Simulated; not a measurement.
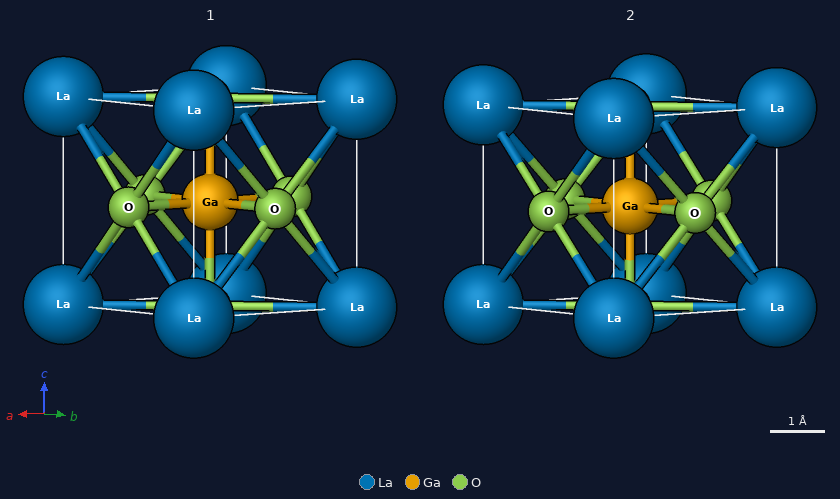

Two geometries of crystalline LaGaO$_{3}$ (built on the cubic perovskite type) at its r2SCAN-relaxed geometry: one is the relaxed structure, the other was perturbed away from it. Style: ball-and-stick. Shown: the cell of the calculation, from a free direction.

Method: DFT, r2SCAN, plane waves, PAW. Settings: plane-wave cutoff 500 eV; k-point mesh 6 × 6 × 6; occupations fixed; no spin polarisation.

> Which is the distorted one, and what does the distortion cost?

Structure 2 is the perturbed one. The cell is strained by −4.0 % along c and none across it (volume −4.0 %). The atoms were relaxed with r2SCAN under that strain, and this is a single point on that geometry. Some distances before and after: Ga–O 1.939 → 1.862 to 1.939 Å, La–O 2.742 → 2.688 to 2.742 Å. The space group (tolerance 0.01 Å) goes from Pm-3m (No. 221) to P4/mmm (No. 123). The energy rises by 22.6 meV per atom. The pressure goes from 0.0 to 9.4 GPa. The principal stresses (compression positive) are 16.5 GPa along c and 5.8 GPa across it. All forces vanish by symmetry. The band gap goes from 3.89 to 3.50 eV.

Timing: of two timed runs behind this (r2SCAN single point; inputs of 5 atoms), the shorter took 15 s of wall time and the longer 16 s, on 2 threads (processor not recorded). Launch command: `dft run input.yaml --threads 2 --pin off --max-ram 2211MiB --backend cpu --events-out ev --progress --plain --runs-dir out`. The program was a development build.
